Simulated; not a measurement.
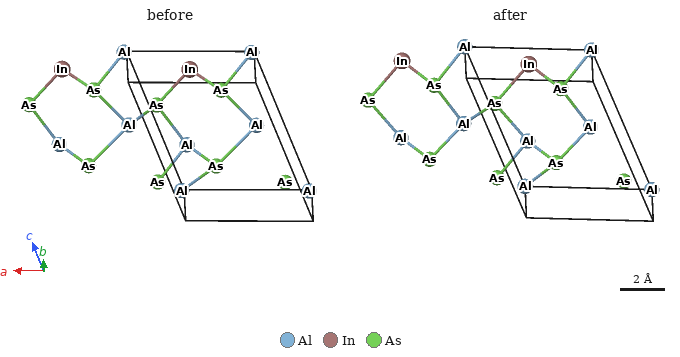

The structure of crystalline Al3InAs4 (a generated structure, set up in P1) (coarse preliminary run) before (left) and after (right) a relaxation, at one scale.

The picture is a ball-and-stick view of the cell of the calculation, reduced to other axes, repeated 2 × 1 × 1 with one cell outlined, seen from a free direction. Lengths and directions refer to the drawn axes.

Theory: DFT PBE, scalar-relativistic, plane waves, PAW. Settings: plane-wave cutoff 420 eV; k-point mesh 4 × 4 × 4; occupations gaussian; smearing width 0.1 eV; no spin polarisation; cell and atoms relaxed; force threshold 0.025 eV/Å; at most 60 steps.

Question: What changed between the two?

Answer: The energy falls by 0.862 eV per cell of the calculation in 2 accepted moves (3 points after the start). The largest force component goes from 1.4 to 0.016 eV/Å. The pressure goes from −0.91 to −0.05 GPa. The SCF was repeated once at an unchanged geometry on a basis and grid sized afresh for the cell, which shifted the energy by 1.1 meV per cell of the calculation at most. An Al atom moves most relative to the cell: 0.29 Å roughly along [3 −1 −1]. By element the largest moves are Al 0.29 Å, In 0.17 Å, As 0.10 Å. The volume changes by −3.9 %, with a 5.887 → 5.854 Å (−0.6 %), b 5.996 → 5.831 Å (−2.8 %), c 7.051 → 7.138 Å (+1.2 %), α 65.7° → 65.9°, β 67.9° → 65.8°, γ 89.9° → 90.0°. Among the contacts that change: Al–As 2.885 → 2.493 Å, As–In 2.903 → 2.653 Å, Al–As 2.641 → 2.492 Å, As–In 2.504 → 2.653 Å. Among the angles between lasting bonds that change: As–Al–As 117.5° → 108.1°, Al–As–Al 103.1° → 111.9°, Al–As–In 116.0° → 107.3°. Within 0.06 Å the space group is P1 at the start and I-42m at the end; at a tighter tolerance it can be lower.

Cost: the PBE cell relaxation behind this (8 atoms in its input) needed 4 min of wall time on one thread of Intel Xeon at 2.5 GHz (Skylake/Cascade Lake), with a peak memory of 0.62 GiB. Command: `dft run input.yaml --threads 1 --pin off --max-ram 2560MiB --backend cpu --events-out ev --progress --plain --runs-dir out`. The host was shared, so the time is rough. The program was a development build.
